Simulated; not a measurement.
# Ta8N9: what the fields show

Ta8N9, 68 atoms, a = 9.03 Å, b = 9.03 Å, c = 9.03 Å, α = 90.00°, β = 90.00°, γ = 90.00°.

Space group F-43m; a generated structure, not necessarily the stable one; computed without spin polarisation.

These are results of DFT PBE, scalar-relativistic, plane waves, PAW, not measurements.

In a PAW calculation such maps are meaningful between the atoms, not at the nuclei.

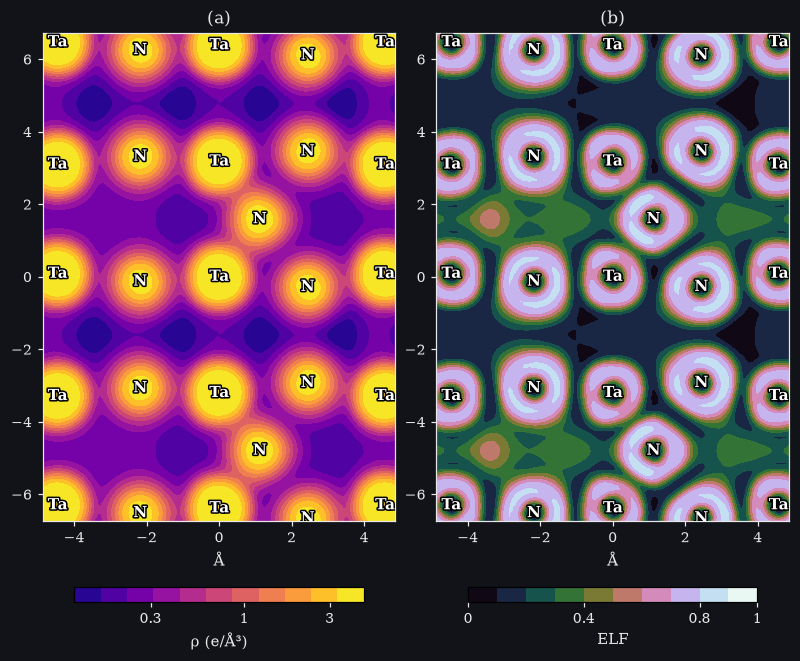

Figure 1. (a) valence charge density (pseudo); (b) ELF on the (110) plane of the conventional cell.

What does the map show?

Answer.
- Atoms in the plane: Ta and N.
- Ta–N (1.95 Å): the density is about 1.1 e/Å³ at the midpoint; the ELF peaks at about 0.85 in the valence shell of N, 0.6 Å from its nucleus, and is about 0.35 at the midpoint.
- Ta–Ta (3.01 Å): ρ is about 0.26 e/Å³ halfway; the ELF is about 0.30 at the midpoint: no localised pair shows between them.
- Ta–N (2.18 Å): ρ is about 0.59 e/Å³ halfway; the ELF peaks at about 0.80 in the valence shell of N, 0.7 Å from its nucleus, and is about 0.20 at the midpoint (no localised pair shows between them).
- Between the atoms the lowest density in this plane is 0.11 e/Å³.
- The features right at Ta lie inside the PAW spheres, where the map follows smoothed inner orbitals and isn't to be read closely.

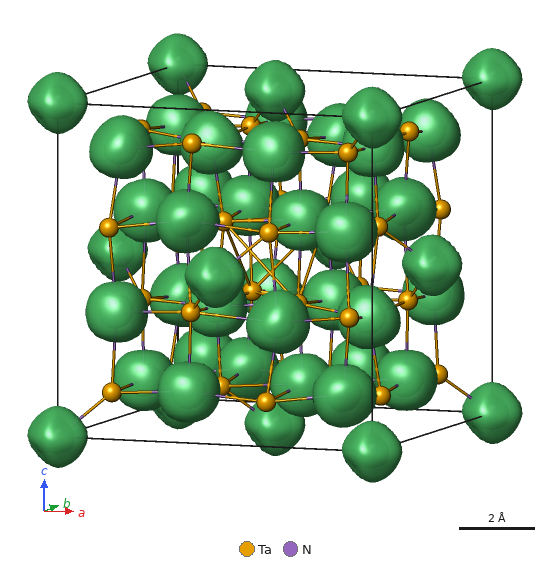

Figure 2. Isosurface of the ELF at 0.7 (green), seen slightly off an axis. Core shells and regions of very low density are left out. Sticks mark near contacts.

Describe the localisation domains.

Answer. The ELF exceeds this value in 36 regions wrapped around N (the valence shell of each), counted in one cell of 68 atoms. Regions shared between cells count once.

Does the calculation make it a metal, or give it a gap?

Answer. It has no gap at the Fermi level in this calculation; for some compounds with open d or f shells that is a failure of the functional, or of the magnetic order tried, and not a property.

Run time: the PBE cell relaxation behind this (17 atoms in its input) took 5.4 min of wall time on 8 threads of Intel Xeon at 2.5 GHz (Skylake/Cascade Lake), with a peak memory of 1.6 GiB. The command was `dft run input.yaml --threads 8 --pin off --max-ram 24576MiB --backend cpu --events-out ev --progress --plain --runs-dir out`. The host was shared, so the time is rough. The program was a development build.
